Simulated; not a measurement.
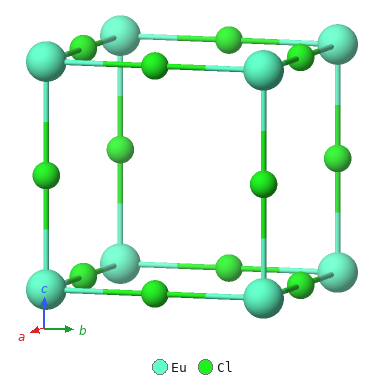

System: EuCl₃, space group Pm-3m (No. 221) (cell built by us, not taken from a database). The picture shows the cell.

The given structure:
```xyz
4
Lattice="5.3944 0.0000 0.0000 0.0000 5.3944 0.0000 0.0000 0.0000 5.3944" Properties=species:S:1:pos:R:3 pbc="T T T"
Eu    0.0000    0.0000    0.0000
Cl    2.6972    0.0000    0.0000
Cl    0.0000    0.0000    2.6972
Cl    0.0000    2.6972    0.0000
```

Method: plane-wave density functional theory, PAW datasets, Gaussian smearing 0.05 eV: several starts of the open shells under a Hubbard U at the geometry and magnetic order given; energies are counted from the lowest state found. Level: PBE+U, collinear spin. Hubbard U_eff: Eu 6 eV.

PAW set soft_2; wave cutoff 420 eV; k mesh of first row 4×4×4.

Key: 1 = carried from the relaxation (signs u) 6.6 μB; 2 = from atoms, symmetry kept, no search for lower states (signs u) 6.6 μB; 3 = from atoms, default search (signs u) 6.6 μB; 4 = from atoms, wider search (signs u) 6.6 μB.

What does the calculation give for the energy relative to the first start of each start?

Among these starts the lowest are no. 1, no. 3 and no. 4, which are equal within what the calculation resolves; no. 2 is 150 meV/atom higher. In rising order: no. 1 (0), no. 3 (0), no. 4 (0), no. 2 (150), in meV/atom. The largest moment, in μB, is 6.013 for no. 1, 6.463 for no. 2, 6.013 for no. 3 and 6.013 for no. 4. The pressure, in GPa, is 0.01 for no. 1, 1.89 for no. 2, 0.01 for no. 3 and 0.01 for no. 4. The gap on the k mesh, in eV, is 0.363 for no. 1, 0.000 for no. 2, 0.362 for no. 3 and 0.362 for no. 4.

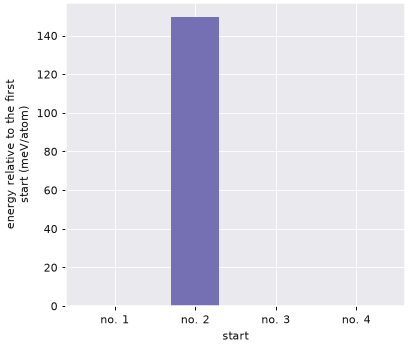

Run times: 4 of the runs behind this (PBE+U single point; inputs of 4 atoms) needed 4.7 to 61 s of wall time each, on 2 threads of Arm Neoverse V2. Launch command: `dft run input.yaml --threads 2 --pin off --max-ram 2662MiB --backend cpu --events-out ev --progress --plain --runs-dir out`. The hosts were shared with other jobs. The program was a development build.
